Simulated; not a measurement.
Phonon calculation, with input and output: LuAu (part 2 of 3)

The same run, continued: LuAu (Pm-3m, 2 atoms in the cell); DFT PBEsol, scalar-relativistic, plane waves, PAW, no spin polarisation; cutoff 420 eV, 10×10×10 k-mesh, Methfessel–Paxton smearing of 0.2 eV. It belongs to a series of runs on one base structure; here: electron-phonon coupling, resistivity and closed forms of Tc.

Geometry of the input (Å; fractional positions):
```
3.4779  0.0000  0.0000
0.0000  3.4779  0.0000
0.0000  0.0000  3.4779
Lu 0.0000  0.0000  0.0000
Au 0.5000  0.5000  0.5000
```

### Log, continued
```
  k-point 0: bands = ["-88.0237", "-88.0235", "-88.0235", "-88.0235", "-88.0234", "-88.0234", "-88.0234", "-88.0232", "-39.3909", "-39.3909", "-39.3909", "-39.3863", "-39.3863", "-39.3863", "-39.3863", "-39.3863", "-39.3863", "-39.3854", "-39.3854", "-39.3854", "-39.3765", "-39.3765", "-39.3765", "-39.3757", "-39.3757", "-39.3757", "-39.3757", "-39.3757", "-39.3757", "-39.3749", "-39.3749", "-39.3749", "-38.1750", "-38.1613", "-38.1613", "-38.1613", "-38.1567", "-38.1567", "-38.1567", "-38.1476",
      "-9.0379", "-9.0379", "-9.0379", "-8.9890", "-8.9890", "-8.9890", "-8.9890", "-8.9890", "-8.9890", "-8.9703", "-8.9703", "-8.9703", "-8.7608", "-8.7608", "-8.7608", "-8.7436", "-8.7436", "-8.7436", "-8.7436", "-8.7436", "-8.7436", "-8.7160", "-8.7160", "-8.7160", "9.7836", "12.1052", "12.1052", "12.1052", "12.1446", "12.1446", "12.1446", "12.3457", "12.3457", "12.3984", "12.3984", "12.3984", "12.5297", "12.5297", "12.5297", "12.9044",
      "12.9044", "12.9044", "12.9044", "12.9044", "12.9044", "12.9399", "12.9399", "12.9399", "12.9956", "12.9956", "12.9956", "13.0088", "13.0214", "13.0214", "13.0214", "13.0385", "13.0385", "13.0385", "13.0385", "13.0385", "13.0385", "13.0645", "13.0645", "13.0645", "13.0692", "13.0692", "13.0692", "13.0765", "13.0765", "13.0765", "13.0793", "13.0793", "13.0793", "13.0816", "13.0816", "13.0816", "13.0816", "13.0816", "13.0816", "13.1033",
      "13.1072", "13.1072", "13.1072", "13.1097", "13.1097", "13.1097", "13.1097", "13.1097", "13.1097", "13.1139", "13.1139", "13.1139", "13.1140", "13.1140", "13.1140", "13.1352", "13.1352", "13.1352", "13.1352", "13.1352", "13.1352", "13.4059", "13.4059", "13.4059", "13.7308", "13.7308", "13.7308", "13.7308", "13.7308", "13.7308", "13.7518", "13.7518", "13.7518", "14.0622", "14.0622", "14.0622", "14.1203", "14.1203", "14.1203", "14.5325",
      "14.5325", "14.5325", "14.5660", "14.5660", "15.3556", "15.3556", "15.3556", "15.6069", "15.6069", "15.6069", "16.5460", "16.5460", "16.5460", "18.2352", "18.2352", "18.2352", "18.2352", "18.2352", "18.2352", "18.4833", "18.4833", "18.4833", "18.8070", "19.5774", "19.5774", "19.9104", "19.9104", "19.9104", "20.0233", "20.0233", "20.0233", "20.0233", "20.0233", "20.0233", "22.8095", "22.8095", "22.8095", "22.8095", "22.8095", "22.8095",
      "22.9925", "22.9925", "22.9925", "23.6503", "23.6503", "23.6503", "24.2397", "24.2397", "24.2397", "24.3838", "24.3838", "24.3838", "24.6178", "24.6178", "24.6178", "24.8047"]
  k-point 1: bands = ["-88.0237", "-88.0236", "-88.0235", "-88.0235", "-88.0234", "-88.0234", "-88.0234", "-88.0232", "-39.3905", "-39.3905", "-39.3895", "-39.3867", "-39.3867", "-39.3862", "-39.3862", "-39.3854", "-39.3854", "-39.3853", "-39.3853", "-39.3844", "-39.3779", "-39.3767", "-39.3767", "-39.3764", "-39.3764", "-39.3759", "-39.3758", "-39.3758", "-39.3756", "-39.3756", "-39.3750", "-39.3750", "-38.1737", "-38.1626", "-38.1608", "-38.1608", "-38.1571", "-38.1571", "-38.1558", "-38.1484",
      "-9.0332", "-9.0332", "-9.0121", "-8.9937", "-8.9937", "-8.9872", "-8.9872", "-8.9721", "-8.9721", "-8.9661", "-8.9661", "-8.9466", "-8.7880", "-8.7676", "-8.7676", "-8.7592", "-8.7592", "-8.7453", "-8.7453", "-8.7410", "-8.7410", "-8.7409", "-8.7187", "-8.7187", "9.9618", "12.0516", "12.1714", "12.1714", "12.1805", "12.1805", "12.1934", "12.3068", "12.3679", "12.4213", "12.4213", "12.4342", "12.5169", "12.6024", "12.6024", "12.8357",
      "12.8357", "12.9105", "12.9105", "12.9149", "12.9208", "12.9208", "12.9424", "12.9424", "12.9513", "13.0060", "13.0060", "13.0109", "13.0157", "13.0157", "13.0202", "13.0258", "13.0258", "13.0296", "13.0296", "13.0331", "13.0331", "13.0407", "13.0407", "13.0492", "13.0492", "13.0577", "13.0577", "13.0629", "13.0629", "13.0682", "13.0725", "13.0758", "13.0758", "13.0775", "13.0811", "13.0816", "13.0816", "13.0818", "13.0818", "13.0845",
      "13.0845", "13.0906", "13.1024", "13.1024", "13.1031", "13.1031", "13.1059", "13.1059", "13.1079", "13.1088", "13.1101", "13.1101", "13.1133", "13.1136", "13.1136", "13.1209", "13.1209", "13.2553", "13.2553", "13.2660", "13.2660", "13.3614", "13.4108", "13.4108", "13.4147", "13.4147", "13.5336", "13.6867", "13.6867", "13.7310", "13.7310", "13.7477", "13.7477", "13.7927", "14.0188", "14.0188", "14.0884", "14.2528", "14.3604", "14.3604",
      "14.5357", "14.5628", "14.5893", "14.5893", "15.3274", "15.3274", "15.4168", "15.4168", "15.6392", "16.2240", "16.3209", "16.6777", "16.6777", "17.6245", "17.6245", "18.0256", "18.0256", "18.5936", "18.6187", "18.6187", "18.6868", "18.6868", "19.4773", "19.5367", "19.6804", "19.9748", "19.9748", "20.0521", "20.0521", "20.1174", "20.1983", "20.1983", "20.2566", "20.2566", "22.4706", "22.4706", "22.6077", "22.6077", "22.8229", "22.8229",
      "22.9702", "22.9702", "23.0543", "23.0662", "23.0662", "23.3099", "23.5067", "23.5862", "23.8324", "24.4167", "24.4167", "24.5431", "24.5431", "24.6351", "24.7863", "25.1438"]
  k-point 2: bands = ["-88.0236", "-88.0236", "-88.0235", "-88.0235", "-88.0234", "-88.0234", "-88.0233", "-88.0233", "-39.3893", "-39.3893", "-39.3879", "-39.3879", "-39.3860", "-39.3860", "-39.3860", "-39.3857", "-39.3857", "-39.3826", "-39.3826", "-39.3817", "-39.3815", "-39.3794", "-39.3794", "-39.3785", "-39.3762", "-39.3762", "-39.3760", "-39.3760", "-39.3754", "-39.3754", "-39.3752", "-39.3752", "-38.1703", "-38.1660", "-38.1597", "-38.1597", "-38.1583", "-38.1583", "-38.1535", "-38.1507",
      "-9.0210", "-9.0210", "-9.0059", "-9.0059", "-8.9826", "-8.9826", "-8.9768", "-8.9768", "-8.9441", "-8.9056", "-8.9056", "-8.8840", "-8.8585", "-8.8298", "-8.8298", "-8.8054", "-8.7549", "-8.7549", "-8.7496", "-8.7496", "-8.7341", "-8.7341", "-8.7256", "-8.7256", "10.4755", "11.2477", "12.2698", "12.2698", "12.3582", "12.3582", "12.3678", "12.3678", "12.4216", "12.4217", "12.4787", "12.6190", "12.6190", "12.6746", "12.6975", "12.7569",
      "12.8612", "12.8612", "12.9303", "12.9303", "12.9516", "12.9516", "12.9636", "12.9636", "12.9678", "12.9678", "12.9724", "12.9724", "12.9744", "12.9841", "13.0075", "13.0077", "13.0077", "13.0162", "13.0162", "13.0324", "13.0340", "13.0340", "13.0404", "13.0404", "13.0461", "13.0461", "13.0588", "13.0588", "13.0644", "13.0699", "13.0699", "13.0752", "13.0752", "13.0755", "13.0755", "13.0801", "13.0845", "13.0845", "13.0900", "13.0900",
      "13.0924", "13.0945", "13.0945", "13.0954", "13.0954", "13.0957", "13.0961", "13.0961", "13.1028", "13.1038", "13.1038", "13.1096", "13.1112", "13.1112", "13.1116", "13.1125", "13.1125", "13.1560", "13.1907", "13.1907", "13.2586", "13.4119", "13.4119", "13.4958", "13.4958", "13.4973", "13.4973", "13.5407", "13.5686", "13.5686", "13.7331", "13.7331", "13.7394", "13.7394", "13.7735", "13.7735", "13.8798", "13.8798", "13.8913", "14.0029",
      "14.5440", "14.5544", "15.2660", "15.2660", "15.2731", "15.2731", "15.4628", "15.4628", "15.7352", "15.9073", "16.5271", "16.5271", "17.0418", "17.0418", "17.5464", "17.5464", "17.8315", "18.8751", "19.0773", "19.2118", "19.2143", "19.2143", "19.2877", "19.2877", "19.7649", "19.7649", "19.8137", "19.8137", "20.7119", "20.7119", "20.7474", "20.8775", "20.8775", "21.4242", "21.5319", "21.5319", "21.7018", "21.7018", "21.8157", "22.7127",
      "22.8615", "22.8615", "22.9173", "22.9173", "22.9679", "23.2168", "23.4198", "23.4357", "23.6983", "23.6983", "24.4689", "24.4689", "24.4889", "24.4889", "24.5262", "24.5262"]
  k-point 9: bands = ["-88.0235", "-88.0235", "-88.0235", "-88.0235", "-88.0234", "-88.0234", "-88.0234", "-88.0234", "-39.3841", "-39.3841", "-39.3841", "-39.3838", "-39.3838", "-39.3838", "-39.3833", "-39.3826", "-39.3826", "-39.3826", "-39.3823", "-39.3823", "-39.3813", "-39.3798", "-39.3798", "-39.3798", "-39.3796", "-39.3796", "-39.3793", "-39.3793", "-39.3793", "-39.3792", "-39.3792", "-39.3792", "-38.1635", "-38.1607", "-38.1607", "-38.1607", "-38.1583", "-38.1583", "-38.1583", "-38.1560",
      "-8.9200", "-8.9200", "-8.9200", "-8.9139", "-8.9139", "-8.9139", "-8.9051", "-8.9051", "-8.9051", "-8.9043", "-8.8993", "-8.8993", "-8.8481", "-8.8348", "-8.8348", "-8.8321", "-8.8321", "-8.8321", "-8.8291", "-8.8291", "-8.8291", "-8.8228", "-8.8228", "-8.8228", "11.6172", "12.1294", "12.1294", "12.1294", "12.4236", "12.4236", "12.4236", "12.6099", "12.8147", "12.8147", "12.8147", "12.8213", "12.8213", "12.8393", "12.8393", "12.8393",
      "12.8867", "12.8867", "12.8867", "12.9095", "12.9746", "12.9746", "12.9746", "12.9746", "12.9746", "12.9746", "12.9757", "12.9757", "12.9866", "12.9866", "12.9866", "13.0146", "13.0162", "13.0162", "13.0162", "13.0403", "13.0403", "13.0403", "13.0573", "13.0573", "13.0587", "13.0587", "13.0587", "13.0619", "13.0619", "13.0640", "13.0640", "13.0640", "13.0701", "13.0701", "13.0701", "13.0803", "13.0828", "13.0850", "13.0850", "13.0850",
      "13.0906", "13.0906", "13.0906", "13.0945", "13.1036", "13.1036", "13.1036", "13.2125", "13.2125", "13.2127", "13.2302", "13.2302", "13.2302", "13.2354", "13.2354", "13.2811", "13.2811", "13.2811", "13.2885", "13.2885", "13.2885", "13.3037", "13.3037", "13.3037", "13.4549", "13.4549", "13.4549", "13.5015", "13.5015", "13.5015", "13.5325", "13.5325", "13.5440", "13.5440", "13.5440", "13.6697", "13.6697", "13.6697", "13.6793", "13.6793",
      "13.6987", "13.7584", "13.7584", "13.7584", "13.7759", "13.8031", "13.8031", "13.8031", "18.3828", "18.3828", "18.3828", "18.4750", "18.4750", "18.4915", "18.4915", "18.4915", "18.7291", "18.7291", "18.7291", "19.2626", "19.2626", "19.2626", "19.2983", "19.2983", "19.7575", "20.3626", "20.3626", "20.3626", "20.5336", "20.5336", "20.5336", "20.6074", "20.6557", "20.6557", "20.6557", "20.7469", "20.7469", "20.7469", "21.3028", "21.3028",
      "21.5551", "21.5551", "21.8575", "21.8575", "21.8575", "21.8781", "21.8781", "21.8781", "24.6447", "25.1842", "25.1842", "25.1842", "25.1947", "25.1947", "25.1947", "25.3242"]
--- Phonons: 2 displaced members + reference (amplitude 0.0025 Å, Σ member SCF iterations 23) ---
  symmetry images taken by strict's conditions (phonons.symmetry_images: auto; settled by the scattering of the electrons by the phonons, which is asked for)
  ASR residual: 4.187e-4 → 0.000e0 eV/Å²; symmetrization residual: 7.714e-5 eV/Å²
  largest component of a force at the reference: 2.1e-28 eV/Å
  ASR residual per site (eV/Å²): 2.01e-5 4.19e-4
  Γ frequencies (cm⁻¹): 0.00 0.00 0.00 88.84 88.84 88.84
  density of states and harmonic sums: on the 18×18×18 q-mesh, interpolated from the force constants of a 2×2×2 supercell (no non-analytic term)
  largest difference from the sums on the solved wave vectors: F 7.65e-2 eV, S 1.09e-4 and C_V 3.23e-5 eV/K
  zero-point energy: 0.027675 eV/cell   skipped modes (ω ≤ 0): 3   left out of the sums: 8.57e-5 of the cell's modes: C_V's classical limit lies that fraction below 3 k_B per atom; for a crystal, a wire or a layer, F and S can be off by more, and a phonons.interpolated_qmesh denser along its periods is the remedy for the sampling
--- Electrical resistivity: potentials and phonons of a 2×2×2 supercell ---
  scattering by harmonic phonons alone, with no dipole-dipole term; scattering by other electrons, impurities, surfaces and spin disorder is left out, and so is spin–orbit coupling
  the resistivity is that of a variational response, whose dependence on the energy is improved iteratively
  at the Fermi level of each mesh (of a tensor a third of its trace):
           mesh   spin    states/(eV spin)  plasma energy (eV)         λ      λ_tr    ħω_log (meV)
       20×20×20                     0.4722              5.7839    0.4371    0.5493           6.808
       10×10×10                     0.4639              5.6984    0.4496    0.5571           6.773
          5×5×5                     0.4138              4.6214    0.3208    0.3700           6.886
  resistivity on the deck's mesh, µΩ·cm:
     T (K)       trace/3  mesh converged            xx            yy            zz    lowest order   relaxation time
     50.00      2.4169e0              no      2.4169e0      2.4169e0      2.4169e0        2.6112e0          2.1049e0
    100.00      5.9013e0              no      5.9013e0      5.9013e0      5.9013e0        6.1730e0          5.1780e0
    200.00      1.2414e1              no      1.2414e1      1.2414e1      1.2414e1        1.2926e1          1.0920e1
    300.00      1.8764e1              no      1.8764e1      1.8764e1      1.8764e1        1.9537e1          1.6518e1
    500.00      3.1325e1              no      3.1325e1      3.1325e1      3.1325e1        3.2681e1          2.7626e1
  mean free path at 50 K (of a tensor a third of its trace): 51.9 nm by what each carries, 48.4 by the Fermi surface alone
  Hall coefficient in a weak field at 50 K (a third of the trace): 9.543e-11 m³/C (as a tensor it moves by 17.6 % between the two finest meshes); by each state's relaxation time: 6.906e-11 m³/C; by a constant relaxation time: 9.240e-11 m³/C
  mean free path at 100 K (of a tensor a third of its trace): 20.8 nm by what each carries, 19.8 by the Fermi surface alone
  Hall coefficient in a weak field at 100 K (a third of the trace): 9.497e-11 m³/C (as a tensor it moves by 11.5 % between the two finest meshes); by each state's relaxation time: 6.961e-11 m³/C; by a constant relaxation time: 9.597e-11 m³/C
  mean free path at 200 K (of a tensor a third of its trace): 9.86 nm by what each carries, 9.43 by the Fermi surface alone
  Hall coefficient in a weak field at 200 K (a third of the trace): 9.717e-11 m³/C (as a tensor it moves by 4.8 % between the two finest meshes); by each state's relaxation time: 7.186e-11 m³/C; by a constant relaxation time: 9.933e-11 m³/C
  mean free path at 300 K (of a tensor a third of its trace): 6.53 nm by what each carries, 6.24 by the Fermi surface alone
  Hall coefficient in a weak field at 300 K (a third of the trace): 9.647e-11 m³/C (as a tensor it moves by 3.9 % between the two finest meshes); by each state's relaxation time: 7.145e-11 m³/C; by a constant relaxation time: 9.958e-11 m³/C
  mean free path at 500 K (of a tensor a third of its trace): 3.91 nm by what each carries, 3.74 by the Fermi surface alone
  Hall coefficient in a weak field at 500 K (a third of the trace): 9.469e-11 m³/C (as a tensor it moves by 4.0 % between the two finest meshes); by each state's relaxation time: 7.025e-11 m³/C; by a constant relaxation time: 9.855e-11 m³/C
  the resistivity times a path that all electrons share, by the Fermi surface of the deck's mesh alone (a third of the trace): 1.170e-15 Ω·m²
  not converged in the mesh (λ; λ_tr; the resistivity at 50 K by 4.88 %; the resistivity at 100 K by 4.66 %; the resistivity at 200 K by 5.05 %; the resistivity at 300 K by 5.79 %; the resistivity at 500 K by 6.74 %): between neighbouring meshes, the two finest first, λ moves by 2.86 % and 28.64 %, λ_tr by 1.43 % and 33.58 % and the resistivity by up to 6.74 % and 4.59 %; an estimate, no bound, puts it up to 4.3e-7 % above the Boltzmann equation's exact value after up to 4 iterations (at most 30 are made, fewer where the estimate is under 1.0e-6 % of each spin channel's own resistivity)
  vibrations of 8 cells: unjudged by the run; compare a larger repeat
  the changes of the potential over all sites missed a rigid shift's by 0.00 % (the site terms' by 0.11 %)
  between the force constants' wavevectors the phonons are obtained by Fourier interpolation alone: along a vector of fewer than three repeats the shortest translation of the supercell is 6.956 Å, and under 7.530 Å the phonon self-energy is left out by default: enlarge phonons.supercell (under dfpt, phonons.qmesh)
--- Superconductivity: potentials and phonons of a 2×2×2 supercell ---
  pairing by harmonic phonons, in the closed forms alone; spin fluctuations are left out, and so is spin–orbit coupling
           mesh         λ    ħω_log (meV)  μ* declared at (meV)
       20×20×20    0.4371           6.808                8.224
       10×10×10    0.4496           6.773                8.128
          5×5×5    0.3208           6.886                8.304
  λ by the species' shares of the modes' patterns: Lu 0.1390, Au 0.2981
  transition temperature on the deck's mesh (K), isotropic and anisotropic, restricted to the Fermi surface (FSR) and over the full bandwidth (FBW), and the last with the density of states resolved in a narrower window:
        μ*   McMillan   Allen–Dynes      iso. FSR      iso. FBW    aniso. FSR    aniso. FBW  narrow window
      0.08      0.764         0.779             -             -             -             -              -
      0.10      0.530         0.540             -             -             -             -              -
      0.12      0.345         0.350             -             -             -             -              -
      0.13      0.270         0.274             -             -             -             -              -
      0.14      0.206         0.209             -             -             -             -              -
      0.16      0.110         0.111             -             -             -             -              -
      0.20      0.019         0.019             -             -             -             -              -
  not judged without the Eliashberg equations: between neighbouring meshes, the two finest first, λ moves by 2.86 % and 28.64 %
  vibrations of 8 cells: unjudged by the run; compare a larger repeat
  the changes of the potential over all sites missed a rigid shift's by 0.00 % (the site terms' by 0.11 %)
  between the force constants' wavevectors the phonons are obtained by Fourier interpolation alone: along a vector of fewer than three repeats the shortest translation of the supercell is 6.956 Å, and under 7.530 Å the phonon self-energy is left out by default: enlarge phonons.supercell (under dfpt, phonons.qmesh)
```

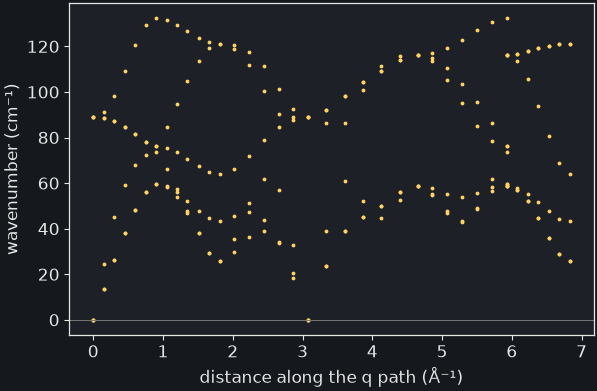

Phonon frequencies along the path of the input (imaginary ones negative). The highest is 132 cm⁻¹; no branch is clearly imaginary on this path.

Cost: the PBEsol phonon run behind this took 38 s on 8 threads of AMD EPYC 9R45 (Zen 5), with a peak memory of 3.4 GiB. The command was `dft run input.yaml --threads 8 --pin off --max-ram 15360MiB --backend cpu --events-out ev --progress --plain --runs-dir out`. The host was shared, and the program was a development build.
